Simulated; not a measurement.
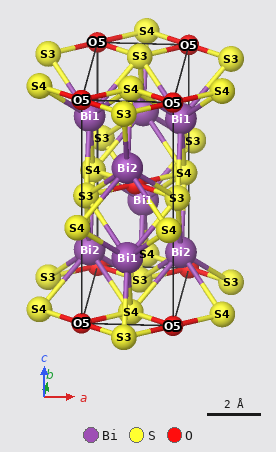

This is the input geometry for a relaxation of solid Bi$_{2}$S$_{2}$O (built on the K2Te2Pd-71 type type). Style: ball-and-stick. Shown: the conventional cell (2 times the calculation's cell), from a free direction. Lengths and directions refer to the drawn axes.

The calculation used DFT, PBEsol, plane waves, PAW.

Input
```yaml
crystal:
  lattice:
    - [-1.7540989, 3.47677291, 4.50266311]
    - [1.7540989, -3.47677291, 4.50266311]
    - [1.7540989, 3.47677291, -4.50266311]
  atoms:
    - { symbol: Bi, position: [0.29905158, 0.79905158, 0.5] }
    - { symbol: Bi, position: [0.70094842, 0.20094842, 0.5] }
    - { symbol: S, position: [0.77921615, 0.5, 0.27921615] }
    - { symbol: S, position: [0.22078385, 0.5, 0.72078385] }
    - { symbol: O, position: [0.0, 0.0, 0.0] }
kpoints:
  mp_grid: { grid: [6, 6, 6] }
hamiltonian:
  xc: pbesol
scf:
  occupations: { method: fermi_dirac, width: 0.03 }
relax:
  f_tol: 0.01
  cell: {}
  max_steps: 120
```

Launched with:
```bash
dft run input.yaml --threads 2 --pin off --max-ram 2211MiB --backend cpu --events-out ev --progress --plain --runs-dir out
```

Q: Where does the relaxation end?

A: Over 15 accepted moves (18 points after the start) the energy falls by 809 meV per atom. The largest force component goes from 0.53 to 0.00088 eV/Å. The pressure goes from −8.39 to 0.00 GPa. At 3 points the geometry stayed and the basis and grid were re-selected for the new cell (energy shift of 10.8 meV per atom at most each time). The largest moves relative to the cell, 0.71 Å, are those of S3 and S4. S3 goes along −b. Largest moves by element: S 0.71 Å, Bi 0.39 Å. O stays in place. The drawn cell changes as follows: a 3.508 → 3.631 Å (+3.5 %), b 6.954 → 8.235 Å (+18.4 %), c 9.005 → 6.578 Å (−27.0 %); the volume changes by −10.5 %. Some distances before and after: Bi1–Bi2 5.386 → 3.162 Å, Bi1–O5 3.214 → 2.407 Å, S3–O5 2.331 → 3.110 Å, Bi1–S3 3.181 → 2.958 Å. Bond angles that change, for instance: S3–Bi1–S4 59.4° → 115.9°, Bi1–S4–Bi2 120.6° → 64.1°. The space group stays Immm (No. 71).

Final geometry:

```xyz
5
Lattice="-1.8155 4.1176 3.2891 1.8155 -4.1176 3.2891 1.8155 4.1176 -3.2891" Properties=species:S:1:pos:R:3 pbc="T T T"
Bi    1.8155    0.0000    1.5810
Bi    0.0000    4.1176    1.7081
S     0.0000    1.5923    3.2891
S     1.8155    2.5253    0.0000
O     1.8155    4.1176    3.2891
```

The end point in the same view:

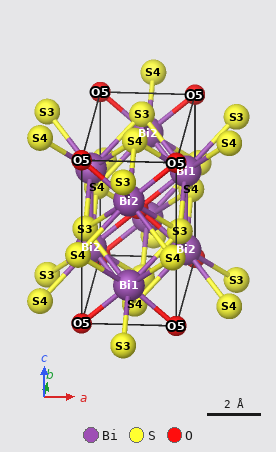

A run of the PBEsol relaxation behind this (5 atoms in its input) needed 52 s on 2 threads of Intel Xeon Platinum 8488C (Sapphire Rapids), with a peak memory of 0.53 GiB. The host was shared, so the time is rough. The program was a development build.
